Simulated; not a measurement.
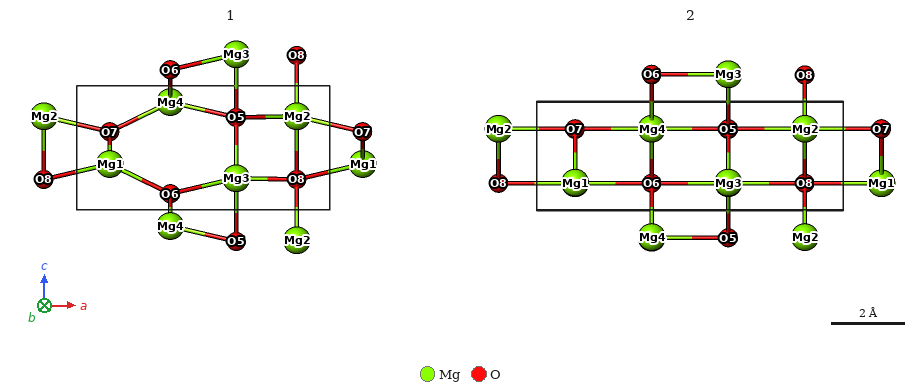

Two geometries of crystalline MgO (a generated structure, set up in Aea2) (coarse preliminary run), drawn at one scale. One is the start of a relaxation, the other its converged end. The picture is a ball-and-stick view of the cell of the calculation, seen along the b axis.

The calculation used an electronic-structure code, DFT PBE, scalar-relativistic, plane waves, PAW. Settings: plane-wave cutoff 420 eV; k-point mesh 4 × 6 × 6; occupations gaussian; smearing width 0.1 eV; no spin polarisation; cell and atoms relaxed; force threshold 0.04 eV/Å; at most 70 steps.

> Which of the two is the end point?

Structure 2 is the relaxed one. The largest moves relative to the cell, 0.36 Å, are those of 8 atoms (Mg1, Mg2, Mg3, Mg4 and others). Mg4 goes roughly along −c. By element the largest moves are Mg 0.36 Å, O 0.36 Å. The drawn cell changes as follows: a 7.023 → 8.506 Å (+21.1 %), b = c 3.442 → 3.008 Å (−12.6 %), α 89.3° → 90.0°; the volume changes by −7.5 %. Some distances before and after: Mg1–O7 3.107 → 2.127 Å, Mg1–O7 (another image) 3.037 → 2.127 Å, Mg1–Mg2 2.612 → 3.008 Å, Mg1–O6 1.873 → 2.127 Å. New near contacts form: Mg1–O7 (3.04 → 2.13 Å), Mg1–O7 (3.11 → 2.13 Å), Mg2–O8 (3.04 → 2.13 Å), Mg2–O8 (3.11 → 2.13 Å). Among the angles between lasting bonds that change: O6–Mg1–O8 138.6° → 180.0°, Mg2–O7–Mg4 138.6° → 180.0°, O7–Mg1–O7 124.9° → 90.0°. The space group (tolerance 0.01 Å) goes from Aea2 (No. 41) to Fm-3m (No. 225). The energy falls by 2.591 eV per cell of the calculation in 10 accepted moves (13 points after the start). Largest force component: 0.59 eV/Å at the start, 0.00019 eV/Å at the end. The pressure goes from 21.18 to 0.02 GPa. The SCF was repeated 3 times at an unchanged geometry on a basis and grid sized afresh for the cell, which shifted the energy by 0.158 eV per cell of the calculation at most. The run took 2.8 min on 1 thread of Arm Neoverse V1 (shared host), peak memory 0.37 GiB.
